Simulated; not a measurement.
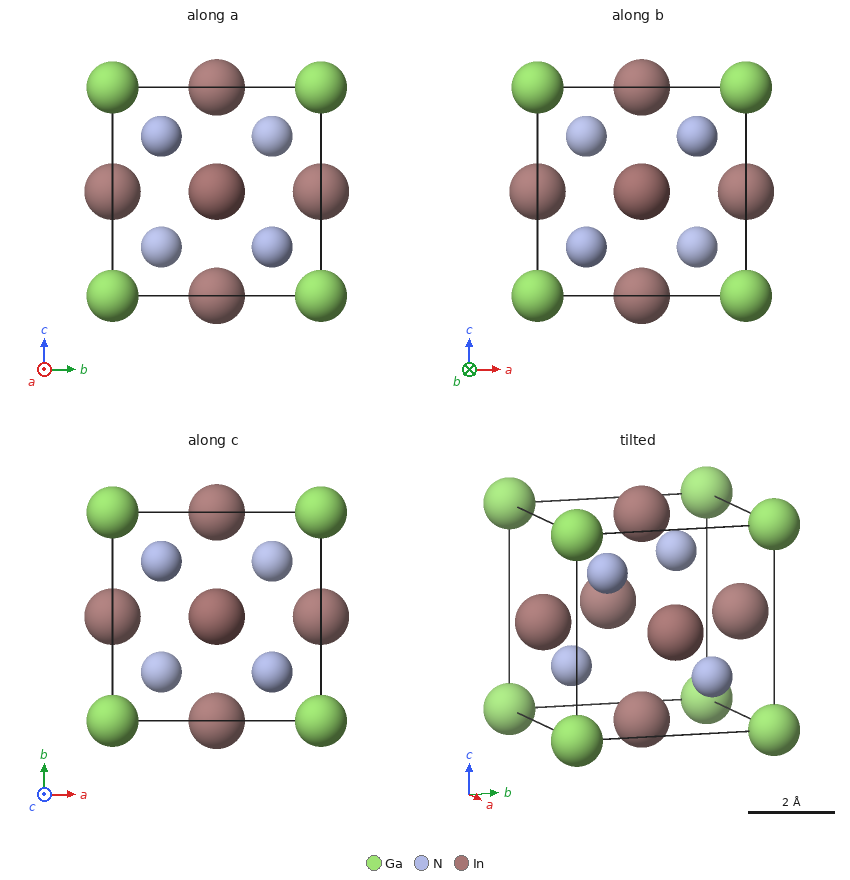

Spheres-only model, viewed along the a axis, along the b axis, along the c axis and slightly off an axis. The frame is the conventional unit cell; atoms at its boundary are shown with their periodic copies.

Lattice parameters: a = 4.871 Å, b = 4.871 Å, c = 4.871 Å, α = 90.00°, β = 90.00°, γ = 90.00°.

> Express the structure as a table of Wyckoff sites, with free fractional coordinates to two decimals.

Space group P-43m (No. 215).
| atom | site | x | y | z |
| --- | --- | --- | --- | --- |
| Ga | 1a | 0.00 | 0.00 | 0.00 |
| N | 4e | 0.23 | 0.23 | 0.23 |
| In | 3c | 0.50 | 0.50 | 0.00 |

The structure comes from a structure type filled with these elements by a generator (whether the compound takes this form wasn't checked). A relaxation with DFT, r2SCAN, plane waves, PAW gave the geometry drawn.

The r2SCAN relaxation behind this (8 atoms in its input) took 29 s on 2 threads of AMD EPYC 7R13 (Zen 3), with a peak memory of 0.8 GiB. The host was shared, so the time is rough. The program was a development build.
